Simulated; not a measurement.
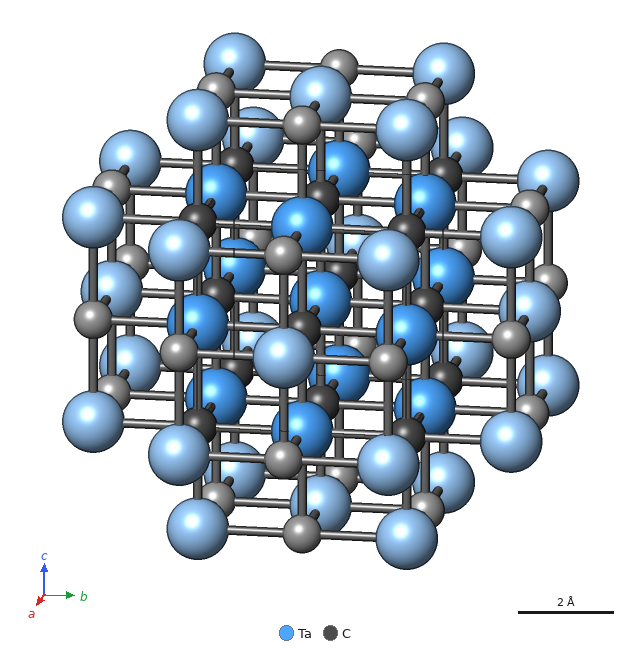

Crystal structure, ball-and-stick style, seen slightly off an axis. Lines trace the edges of the conventional unit cell. Periodic images bonded to atoms of the box are shown as well, in fainter colours.

TaC, rock salt (NaCl type), space group Fm-3m (No. 225), a = 4.475 Å, b = 4.475 Å, c = 4.475 Å, α = 90.00°, β = 90.00°, γ = 90.00°. It derives from a random cell made by a generator, so it need not be a real form of the compound. Earlier steps of the study may have refined or changed the cell and positions. A calculation with the program used it as input.

This one geometry was computed with an electronic-structure code (DFT, plane waves, PAW) at three levels of theory: PBE, PBE with spin-orbit coupling and PBEsol.

Which level gives the highest pressure at this volume, and what does that say about its equilibrium volume?

Answer. Highest: PBE (0.0 GPa) and PBE with spin-orbit coupling (-0.3 GPa), which points to the largest equilibrium volume. Lowest, with the smallest volume: PBEsol (-7.9 GPa). Levels within 0.5 GPa of each other can't be told apart.

How does the band gap change with the level of theory?

Answer. All levels give a metal.

Collect the results in a table.

Answer.
| level | cutoff (eV) | k-mesh of the run's cell | gap (eV) | pressure (GPa) |
| --- | --- | --- | --- | --- |
| PBE | 420 | 22×22×22 | metal | 0.0 |
| PBE with spin-orbit coupling | 420 | 22×22×22 | metal | -0.3 |
| PBEsol | 420 | 22×22×22 | metal | -7.9 |

Gaps are taken on the k-mesh or band path of each run.

Wall times with 2 atoms in the input: PBE single point, 20 s; PBEsol single point, 21 s; PBE single point with spin-orbit coupling, 21 s. They ran on one thread of AMD EPYC 9R45 (Zen 5). Launch command: `dft run input.yaml --threads 1 --pin off --max-ram 2560MiB --backend cpu --events-out ev --progress --plain --runs-dir out`. This isn't a like-for-like benchmark. The hosts were shared, and the program was a development build.
